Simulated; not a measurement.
Input of the run:

```
crystal:
  lattice:
    - [3.9815247, 0.0, 0.0]
    - [0.0, 3.9815247, 0.0]
    - [0.0, 0.0, 3.9815247]
  atoms:
    - { symbol: V, position: [0.0, 0.0, 0.0], spin: 2.0 }
    - { symbol: O, position: [0.5, 0.0, 0.0] }
    - { symbol: O, position: [0.0, 0.5, 0.0] }
    - { symbol: O, position: [0.0, 0.0, 0.5] }
    - { symbol: La, position: [0.5, 0.5, 0.5] }
kpoints:
  mp_grid: { grid: [6, 6, 6], shift: [0, 0, 0] }
  band_path:
    path:
      - [0.0, 0.0, 0.0]
      - [0.0, 0.5, 0.0]
      - [0.5, 0.5, 0.0]
      - [0.0, 0.0, 0.0]
      - [0.5, 0.5, 0.5]
      - [0.0, 0.5, 0.0]
      - [0.5, 0.5, 0.5]
      - [0.5, 0.5, 0.0]
    npoints: 8
magnetization:
  spin_polarized: true
scf:
  occupations: { method: fermi_dirac, width: 0.0988 }
  lower_state_search: "off"
  max_iter: 200
hamiltonian:
  pseudopotentials: { kind: paw }
  xc: pbe
basis:
  ecutwfc: 420
  fft_grid_basis: typed
output:
  forces: true
  stress: true
  eigenvalues: true
  bader: true
  populations: true
  elf: true
  write_potential: true
  volumetric_format: npy
  dos:
    e_range: [-12, 8]
    de: 0.05
    projected: { site_lists: { La: [La], O: [O], V: [V] } }
checkpoint:
  read: saved_state
```

What Bader charges does it give?

The Bader charges are La +2.05 e, V +1.86 e and O −1.30 e. Summed over the cell, La gives up most (2.1 e) and O takes most (3.9 e). The largest moments sit on V, up to 1.6 μB; the cell's net moment is 1.9 μB.

The structure was built from a prototype or by substitution, so it need not be a known phase. The cell is at −8 GPa in this functional.

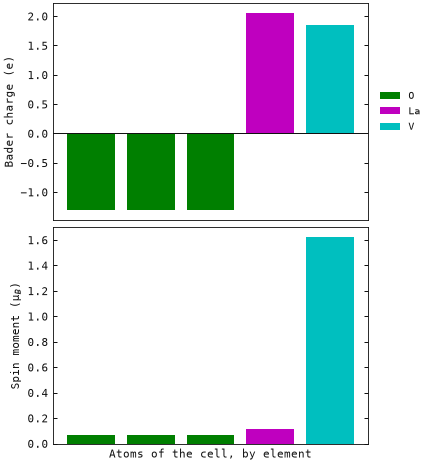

Bader charges of the atoms (positive: electrons lost), with their spin moments below.

The picture comes from a calculation with the program.

The run behind this (5 atoms in its input) took 44 s on one thread (processor not recorded). The program was a development build.
